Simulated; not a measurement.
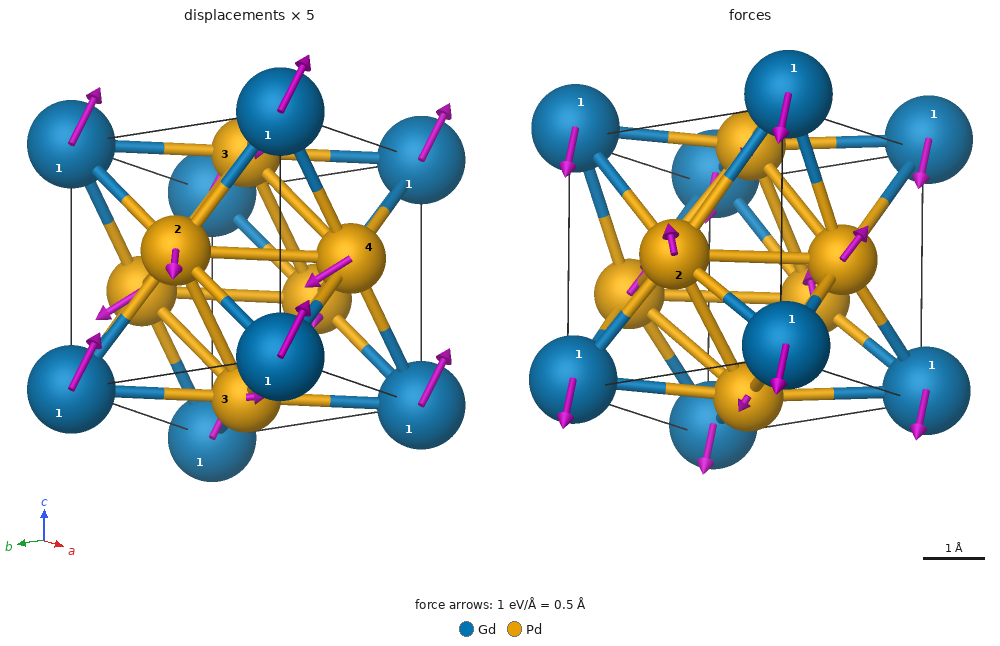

Left: solid GdPd$_{3}$ (built on the AuCu3 type), with purple arrows for the displacements applied to it (without the part that the change of the cell carries along). Right: the displaced structure with the computed forces. Besides, the cell is strained by +3.0 % roughly along [−1 2 −3], +1.1 % roughly along [−1 3 2], −2.1 % roughly along [3 1 0] (volume +1.9 %). The picture is a ball-and-stick view of the cell of the calculation, seen from a free direction.

The calculation used an electronic-structure code, DFT PBE+U, scalar-relativistic, plane waves, PAW. (plane-wave cutoff 420 eV; k-point mesh 8 × 8 × 8; occupations gaussian; smearing width 0.05 eV; U Gd 6.0 eV; collinear spin)

Q: How do the forces relate to the distortion?

A: Atoms are displaced by up to 0.23 Å (root mean square over those that move 0.16 Å) relative to the cell: Gd1 0.23 Å roughly along [1 −1 3], Pd4 0.18 Å along [−2 3 −2]. No relaxation follows. It costs 109 meV per atom. Pressure: 0.0 GPa before, 1.8 GPa after. The principal stresses (compression positive) are 4.2 GPa roughly along [3 1 1], 0.8 GPa roughly along [−1 3 −2], 0.2 GPa roughly along [1 −1 −2]. The largest force is 2 eV/Å, on Gd1, along [−1 0 −2]. The forces mostly point back along the displacements (cosine −0.93). The absolute magnetisation per cell goes from 7.25 to 7.26 μB (net moment 7.01 and 7.07 μB). Some distances before and after: Gd–Pd 2.938 → 2.645 to 3.309 Å, Pd–Pd 2.938 → 2.806 to 3.224 Å. The space group (tolerance 0.01 Å) goes from Pm-3m (No. 221) to P1 (No. 1).

Of two timed runs behind this (PBE+U single point; inputs of 4 atoms), the shorter needed 2.4 s of wall time and the longer 25 s, on 4 threads of AMD EPYC 9R45 (Zen 5). Launch command: `dft run input.yaml --threads 4 --pin off --max-ram 7168MiB --backend cpu --events-out ev --progress --plain --runs-dir out`. The hosts were shared, so the times are rough. The program was a development build.
